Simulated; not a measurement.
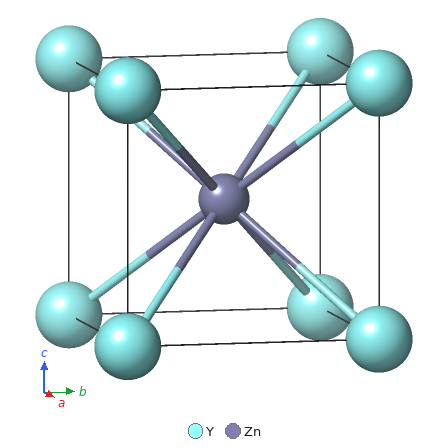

System: YZn, space group Pm-3m (No. 221) (cell built by us, not taken from a database). The picture shows the cell.

Structure:
```xyz
2
Lattice="3.5801 0.0000 0.0000 0.0000 3.5801 0.0000 0.0000 0.0000 3.5801" Properties=species:S:1:pos:R:3 pbc="T T T"
Y     0.0000    0.0000    0.0000
Zn    1.7901    1.7901    1.7901
```

Method: plane-wave density functional theory, PAW datasets, Methfessel-Paxton smearing 0.2 eV: electron-phonon coupling from a displaced supercell and closed forms of the transition temperature against the Coulomb pseudopotential; spin fluctuations left out. Level: PBE, no spin polarisation.

PAW set soft_2; wave cutoff 420 eV; k mesh 10×10×10; supercell (2, 2, 2); fine mesh 20×20×20.

What does the calculation give for the Tc by McMillan and Tc by Allen–Dynes against Coulomb pseudopotential μ*? The Coulomb pseudopotential μ* takes the values 0.08, 0.10, 0.12, 0.13, 0.14, 0.16, 0.20.

The Tc by McMillan falls from 4.46 K at Coulomb pseudopotential μ* 0.08 to 0.95 K at 0.20. The Tc by Allen–Dynes falls from 4.61 K at Coulomb pseudopotential μ* 0.08 to 0.97 K at 0.20. The electron-phonon coupling λ is 0.63. The logarithmic mean phonon energy is 12.1 meV.

```
Coulomb pseudopotential μ*  Tc by McMillan (K)  Tc by Allen–Dynes (K)
                      0.08                4.46                   4.61
                      0.10                3.71                   3.82
                      0.12                3.01                   3.10
                      0.13                2.69                   2.76
                      0.14                2.38                   2.45
                      0.16                1.83                   1.87
                      0.20                0.95                   0.97
```

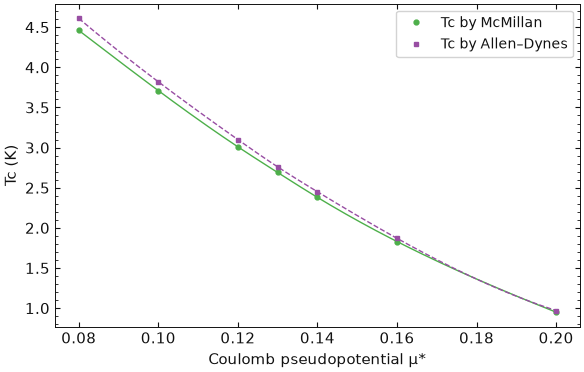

Caveats: not converged in the fine mesh; small supercell, couplings not converged in it.

Time and hardware: the PBE phonon run behind this took 44 s of wall time on 8 threads of Arm Neoverse V1, with a peak memory of 2.3 GiB. Launch command: `dft run input.yaml --threads 8 --pin off --max-ram 15360MiB --backend cpu --events-out ev --progress --plain --runs-dir out`. The host was shared, so the time is rough. The program was a development build.
